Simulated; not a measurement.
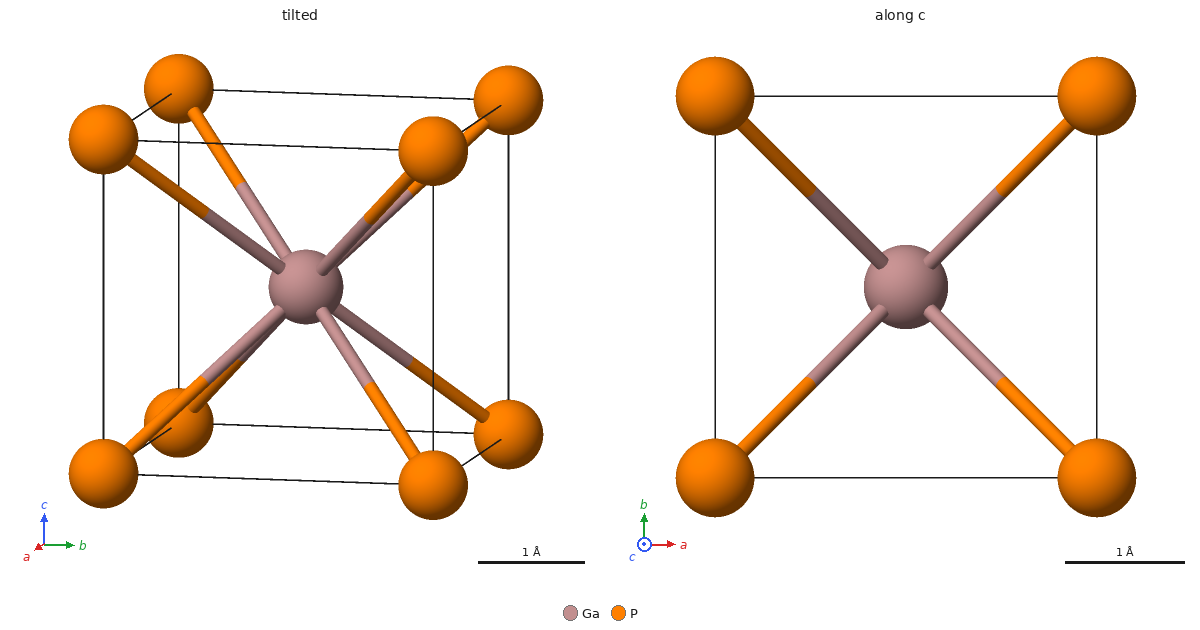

The structure above is drawn in ball-and-stick style and viewed slightly off an axis and along the c axis. The edges of the conventional unit cell are marked. Cell: a = 3.22 Å, b = 3.22 Å, c = 3.22 Å, α = 90.00°, β = 90.00°, γ = 90.00°.

Its origin is a random cell made by a generator, so it need not be a real form of the compound. Earlier steps of the study may have refined or changed the cell and positions. It went into a calculation with the program.

Question: Notes on the structure:

Answer: The structure is one of GaP. The atoms follow space group Pm-3m (No. 221); the Bravais lattice is primitive cubic. In terms of structure types, this is caesium chloride (CsCl, B2) type. It has 2 atoms to the cell (1 Ga, 1 P). Each Ga has eight P in a cubic arrangement at about 2.8 Å. The coordination shell of P holds eight Ga in a cubic arrangement at about 2.8 Å. The bonds build a three-dimensional framework.

Theory: DFT PBE, scalar-relativistic, plane waves, PAW. Numerical settings: a basis cut at 420 eV, k-grid 18×18×18, Gaussian smearing of 0.1 eV, no spin polarisation.

Question: Metal or not?

Answer: No gap: in this calculation bands cross the Fermi level.

Question: What charge does Bader's analysis assign to each element?

Answer: Ga +0.58 e; P -0.58 e.

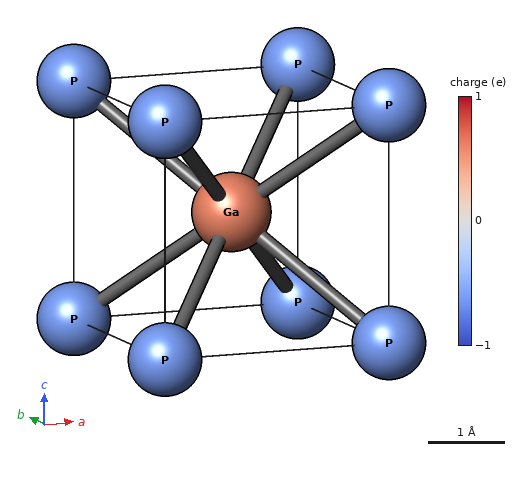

The atoms coloured by those charges. The run's cell of 2 atoms is drawn.

Question: Do the forces and the stress vanish for this geometry?

Answer: Yes. All forces vanish to within 0.01 eV/Å. The pressure is 0.0 GPa, close to zero.

Run time: the PBE single point behind this (2 atoms in its input) needed 83 s on one thread of AMD EPYC (Zen 3), with a peak memory of 0.41 GiB. Launch command: `dft run input.yaml --threads 1 --pin off --max-ram 2560MiB --backend cpu --events-out ev --progress --plain --runs-dir out`. The host was shared with other jobs. The program was a development build.
